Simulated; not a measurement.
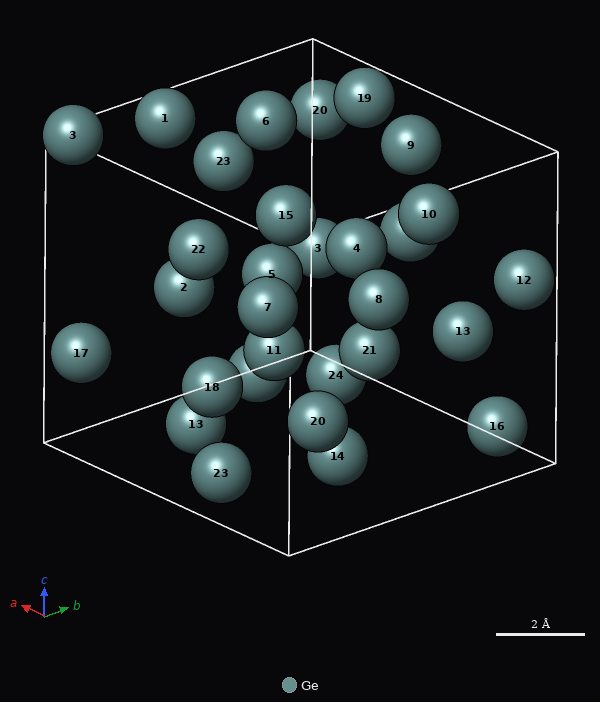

The structure (spheres-only view of the cell of the calculation, seen at an oblique angle; atoms are numbered from 1 in the order of the input).

# Single-point calculation of Ge (part 1 of 2)

- system: Ge (disordered cell, 24 atoms in the cell)
- method: DFT PBE, scalar-relativistic, plane waves, PAW, no spin polarisation

It belongs to a series of runs on one base structure; here: last frame at 1300 K on a finer mesh. Figures and captions count atoms from 1; the log counts them from 0 in places.

**Log**
```
band count auto-derived: 203 (N_el = 336.0; filled up to band 168; 202 by the electrons, moments and atoms)
Engine: dft, x86_64-unknown-linux-gnu
Pseudopotentials: kind: paw
Pseudopotential: Ge, paw, valence charge 14, recommended cutoff 420 eV (normal), Ge.paw
Functional definition: PBE
  parameter kappa = 0.804
  parameter beta = 0.06672455060314922
  exchange = pbe_x(kappa = kappa, mu = beta*pi^2/3)
  correlation = pbe_c(beta = beta)
Crystal: 24 atoms, lattice volume = 527.740 Å³
Basis set: ecut = 420 eV, 10325 PW (Γ), exchange–correlation on 120×120×108 points (8 copies of the dense FFT grid, shifted against one another)
Bands: 203, of which v1, the nominal top of the filled ones, is band 168 counted from 1 (167 counted from 0)
Symmetry: 1 space group operations
Space group: P1 (ITA 1), of the structure as read, at distance tolerance 8.1e-5 Å
k-points: 14 of 27 (time reversal used)
Non-local potential: Ge, projectors of the file, l = 0: 2, l = 1: 2, l = 2: 3, l = 3: 1
PAW form: soft (Blöchl's): semilocal exchange-correlation on the pseudo side does not see the compensation charge
PAW one-centre angular grid: Ge, 590 points (default); XC on 64 Gauss nodes
Initial density: superposition of atomic densities (neutral atoms: chi_scale 0, normalization atom), corrected by the library's trained network
Initial wavefunctions: pseudopotential atomic-orbital guess
Functional: x = pbe(κ = 0.804, μ = 0.2195149727645171), c = pbe(β = 0.06672455060314922)
SCF iter   1: F=—  HF=-103068.620696 eV  |F-HF|=—  |Δ(HF+E_count)|=         —  Δρ=2.00e-3  dr2=4.24e-2  ethr=1.77e-3  ⟨swp⟩=5.9  Hψ=10007  notcnv=0  defer=9
preconditioner: auto → LDOS  [metal: Δε(μ)=0.011 eV  Ē_g=21.924 eV  σ=0.112 eV  W_gap=0.03  n_scr=150 (ndim 8)  ℏωp=29.6 eV  f_vac=0.019  D(μ)=11.32/eV (n_scr^D=80)  β→1.0]
SCF iter   2: F=—  HF=-103068.611460 eV  |F-HF|=—  |Δ(HF+E_count)|=   9.24e-3  Δρ=1.11e-3  dr2=7.00e-3  ethr=1.26e-5  ⟨swp⟩=2.0  Hψ=5642  notcnv=0  defer=12
SCF iter   3: F=—  HF=-103068.608560 eV  |F-HF|=—  |Δ(HF+E_count)|=   2.90e-3  Δρ=3.55e-4  dr2=6.95e-4  ethr=2.08e-6  ⟨swp⟩=2.0  Hψ=5084  notcnv=0  defer=12
SCF iter   4: F=—  HF=-103068.608042 eV  |F-HF|=—  |Δ(HF+E_count)|=   5.18e-4  Δρ=8.66e-5  dr2=7.17e-5  ethr=2.07e-7  ⟨swp⟩=2.0  Hψ=5075  notcnv=0  defer=12
SCF iter   5: F=—  HF=-103068.608223 eV  |F-HF|=—  |Δ(HF+E_count)|=   1.81e-4  Δρ=2.66e-5  dr2=3.13e-6  ethr=2.13e-8  ⟨swp⟩=2.0  Hψ=3376  notcnv=0  defer=12
SCF iter   6: F=—  HF=-103068.608223 eV  |F-HF|=—  |Δ(HF+E_count)|=   1.39e-7  Δρ=5.82e-6  dr2=1.93e-7  ethr=9.32e-10  ⟨swp⟩=2.0  Hψ=5082  notcnv=0  defer=12
SCF iter   7: F=-103068.608223 eV  HF=-103068.608223 eV  |F-HF|=1.94e-9  |Δ(HF+E_count)|=   1.31e-7  Δρ=1.76e-6  dr2=2.10e-8  ethr=2.98e-11  ⟨swp⟩=11.2  Hψ=17897  notcnv=0
SCF 1 converged in 7 iterations: F = -103068.608223 eV  dr2 = 2.10e-8
  greatest PAW one-centre occupation: 0.998 electrons in one spin orbital (limit 2), on the Ge atom at site 16 (counted from 0), in its partial waves of l = 2
```

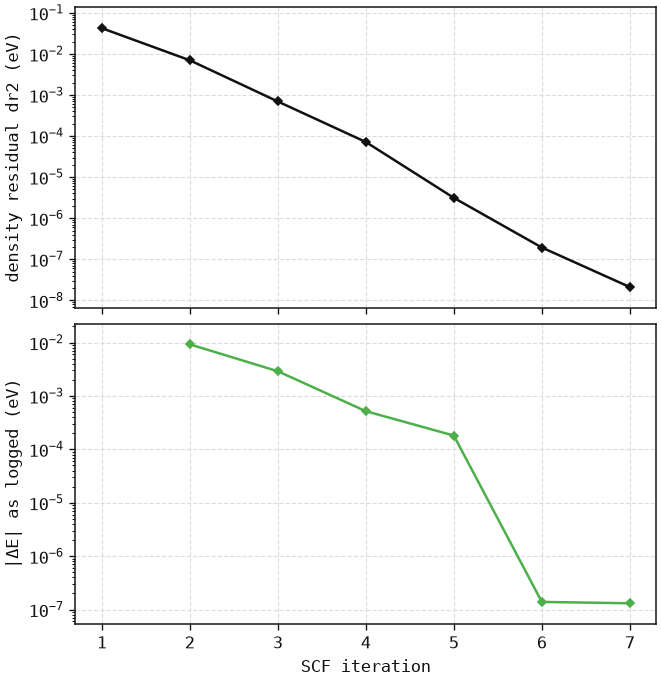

Convergence of the self-consistent field: density residual dr2 and size of the energy change against the SCF iteration. The residual falls at every step.

```
SCF converged after 7 iterations
Free energy (F): -103068.608223 eV
Harris-Foulkes:  -103068.608223 eV  (|F-HF|=1.94e-9)
Internal energy: -103068.136906 eV  (E = F + TS)
E sigma→0 (E₀):  -103068.372565 eV
Entropy (-TS):   -0.471317 eV (-19.638 meV/atom)
Fermi energy:    8.810802 eV
--- Per-component energies (eV) ---
  E_band       = -3452.054799
  E_kinetic    = 2645.390362
  E_local      = -57616.571721  (includes V_loc(G=0)·N_el)
  E_nonlocal   = 9978.115264
  E_hartree    = 25228.923979
  E_xc         = -1808.591450
  E_vxc        = -1540.878711  (∫ρ·V_xc dr)
  E_paw        = -48403.845016  (= ΣΔE_a)
  E_vpaw       = -7375.965744  (= ΣTr[D̂ρ^β])
  E_aug_tail   = 0.007463  (compensation charges beyond the density's cutoff)
  E_ewald      = -33091.565788
  E_smearing   = -0.471317  (= −TS)
  E_closure    = 0.000000  (closes the sum)
  Σ components = -103068.608223   (vs F -103068.608223, Δ=0.00e0)
--- Forces (eV/Å), atoms counted from 1 ---
  atom   1  Ge     0.06548601     0.17454874     0.26202439
  atom   2  Ge     0.29810205    -0.19517956     0.37139222
  atom   3  Ge    -1.24406185     0.00782849     0.40988629
  atom   4  Ge    -0.43328524    -0.29470787    -0.38579258
  atom   5  Ge     1.40697320     1.12738020    -0.18337124
  atom   6  Ge     1.10375916    -0.76351016    -0.93236579
  atom   7  Ge     0.29806172     0.39543243    -0.25273569
  atom   8  Ge    -0.96857839    -0.20512585     0.14387265
  atom   9  Ge    -1.56708675     0.86683908     0.58319872
  atom  10  Ge     0.68519775     0.20250406    -1.04187698
  atom  11  Ge     0.97878529    -0.43416493    -0.48850534
  atom  12  Ge    -0.51569003    -1.11472517    -0.23081854
  atom  13  Ge     0.09147482     0.03594187     0.06822841
  atom  14  Ge    -0.85502097    -0.64563707    -0.48275014
  atom  15  Ge     0.27717723    -0.18442528    -0.18262800
  atom  16  Ge     0.27029753    -1.03647491    -0.14938522
  atom  17  Ge     0.50901594     1.12783801     0.06796085
  atom  18  Ge     0.09261307    -0.26943956    -0.24822853
  atom  19  Ge    -0.97482583     1.84245377     0.19314797
  atom  20  Ge     1.37003156    -1.31976326     0.64364782
  atom  21  Ge    -0.13822505     1.03137499     0.49248173
  atom  22  Ge    -0.49254603    -0.27096748     0.80035758
  atom  23  Ge     0.04219647     0.02974222     0.17975012
  atom  24  Ge    -0.29983792    -0.10776870     0.36251220
  max |Σ_I F_I| component: 1.37e-5 eV/Å
--- Stress (GPa, compression-positive) ---
        2.836086      -0.836880      -0.127466
       -0.836880       2.213979       0.972597
       -0.127466       0.972597       1.403493
  P = ⅓ Tr σ = 2.1512 GPa (21.512 kbar)
--- Band table (eV; the first three rows and the last of 14) ---
  k-point 0: bands = ["-16.0891", "-16.0679", "-16.0359", "-16.0279", "-16.0114", "-16.0019", "-15.9898", "-15.9843", "-15.9835", "-15.9801", "-15.9755", "-15.9698", "-15.9635", "-15.9580", "-15.9552", "-15.9459", "-15.9371", "-15.9329", "-15.9257", "-15.9209", "-15.9188", "-15.9122", "-15.9101", "-15.9040", "-15.9009", "-15.8951", "-15.8930", "-15.8873", "-15.8859", "-15.8824", "-15.8802", "-15.8782", "-15.8757", "-15.8713", "-15.8656", "-15.8639", "-15.8616", "-15.8608", "-15.8581", "-15.8555",
      "-15.8546", "-15.8501", "-15.8491", "-15.8456", "-15.8454", "-15.8416", "-15.8398", "-15.8377", "-15.8355", "-15.8339", "-15.8323", "-15.8296", "-15.8279", "-15.8248", "-15.8243", "-15.8226", "-15.8209", "-15.8171", "-15.8155", "-15.8128", "-15.8089", "-15.8054", "-15.8021", "-15.8013", "-15.8002", "-15.7968", "-15.7954", "-15.7912", "-15.7889", "-15.7882", "-15.7869", "-15.7848", "-15.7829", "-15.7780", "-15.7771", "-15.7765", "-15.7715", "-15.7699", "-15.7682", "-15.7637",
      "-15.7617", "-15.7607", "-15.7563", "-15.7557", "-15.7539", "-15.7493", "-15.7461", "-15.7422", "-15.7414", "-15.7405", "-15.7359", "-15.7341", "-15.7331", "-15.7279", "-15.7270", "-15.7228", "-15.7219", "-15.7181", "-15.7146", "-15.7129", "-15.7115", "-15.7100", "-15.7080", "-15.7061", "-15.7029", "-15.6979", "-15.6966", "-15.6921", "-15.6882", "-15.6825", "-15.6779", "-15.6744", "-15.6725", "-15.6632", "-15.6549", "-15.6509", "-15.6374", "-15.6282", "-15.6247", "-15.5955",
      "-3.9852", "-2.6239", "-2.4337", "-2.0518", "-1.4792", "-1.2165", "-0.9740", "-0.8632", "-0.2985", "-0.2713", "0.2470", "0.5475", "0.5764", "0.7214", "0.7996", "0.8961", "1.0991", "1.9626", "2.2347", "2.4538", "2.7631", "3.3920", "3.5551", "3.6831", "4.7099", "4.8763", "5.2483", "5.4035", "5.7457", "5.9565", "6.0350", "6.4276", "6.5841", "6.7595", "6.9772", "7.0374", "7.2700", "7.5344", "7.5470", "7.6410",
      "7.7591", "7.8298", "7.8687", "7.9976", "8.1033", "8.4219", "8.6583", "8.7196", "8.8033", "8.9812", "9.1276", "9.2523", "9.4304", "9.5828", "9.7266", "9.8287", "9.9836", "10.1123", "10.1877", "10.4099", "10.4831", "10.5247", "10.6325", "10.7082", "10.9653", "11.1010", "11.2498", "11.3346", "11.5819", "11.6617", "12.1770", "12.4359", "12.5498", "12.6824", "12.8234", "13.0630", "13.2558", "13.2997", "13.5513", "13.8994",
      "14.0283", "14.3740", "14.6092"]
  k-point 1: bands = ["-16.0891", "-16.0680", "-16.0355", "-16.0286", "-16.0104", "-16.0012", "-15.9888", "-15.9854", "-15.9852", "-15.9792", "-15.9761", "-15.9696", "-15.9643", "-15.9583", "-15.9552", "-15.9469", "-15.9371", "-15.9313", "-15.9256", "-15.9240", "-15.9182", "-15.9127", "-15.9086", "-15.9040", "-15.9019", "-15.8962", "-15.8917", "-15.8888", "-15.8844", "-15.8821", "-15.8791", "-15.8774", "-15.8739", "-15.8696", "-15.8671", "-15.8651", "-15.8618", "-15.8600", "-15.8583", "-15.8565",
      "-15.8541", "-15.8504", "-15.8473", "-15.8454", "-15.8448", "-15.8409", "-15.8404", "-15.8388", "-15.8352", "-15.8327", "-15.8310", "-15.8289", "-15.8271", "-15.8259", "-15.8238", "-15.8220", "-15.8201", "-15.8177", "-15.8167", "-15.8145", "-15.8095", "-15.8063", "-15.8039", "-15.8022", "-15.7986", "-15.7970", "-15.7956", "-15.7924", "-15.7905", "-15.7885", "-15.7864", "-15.7857", "-15.7825", "-15.7803", "-15.7775", "-15.7753", "-15.7723", "-15.7692", "-15.7673", "-15.7642",
      "-15.7619", "-15.7592", "-15.7557", "-15.7549", "-15.7540", "-15.7478", "-15.7459", "-15.7436", "-15.7408", "-15.7384", "-15.7355", "-15.7342", "-15.7317", "-15.7272", "-15.7269", "-15.7224", "-15.7215", "-15.7195", "-15.7149", "-15.7128", "-15.7120", "-15.7098", "-15.7066", "-15.7056", "-15.7024", "-15.6998", "-15.6973", "-15.6920", "-15.6867", "-15.6822", "-15.6789", "-15.6759", "-15.6737", "-15.6632", "-15.6541", "-15.6518", "-15.6378", "-15.6293", "-15.6250", "-15.5942",
      "-3.7994", "-3.0375", "-2.3971", "-1.9279", "-1.4897", "-1.1998", "-1.0579", "-0.8050", "-0.6634", "-0.0337", "0.0548", "0.3565", "0.5684", "0.7125", "0.9167", "1.2676", "1.5777", "1.9663", "2.1152", "2.7750", "3.0739", "3.2623", "3.4376", "3.8496", "4.7605", "5.1155", "5.3589", "5.5470", "5.6840", "5.9064", "5.9618", "6.1480", "6.2296", "6.3427", "6.5812", "6.7391", "6.8958", "7.1275", "7.2535", "7.4598",
      "7.5728", "7.6910", "7.8388", "7.9373", "8.1512", "8.2130", "8.4222", "8.5633", "8.7155", "8.7869", "9.1084", "9.2204", "9.4120", "9.4990", "9.7197", "9.8147", "10.1277", "10.2087", "10.4502", "10.5633", "10.7566", "10.8980", "11.0044", "11.1809", "11.3553", "11.6428", "11.7502", "11.9589", "12.1741", "12.2440", "12.4378", "12.5761", "12.8352", "13.0668", "13.1912", "13.4176", "13.5578", "13.6984", "13.8071", "13.9977",
      "14.0891", "14.2158", "14.3767"]
```

Run time: the PBE single point behind this (24 atoms in its input) needed 78 s of wall time on 2 threads of AMD EPYC 9R14 (Zen 4), with a peak memory of 2 GiB. Command: `dft run input.yaml --threads 2 --pin off --max-ram 5120MiB --backend cpu --events-out ev --progress --plain --runs-dir out`. The host was shared, and the program was a development build.
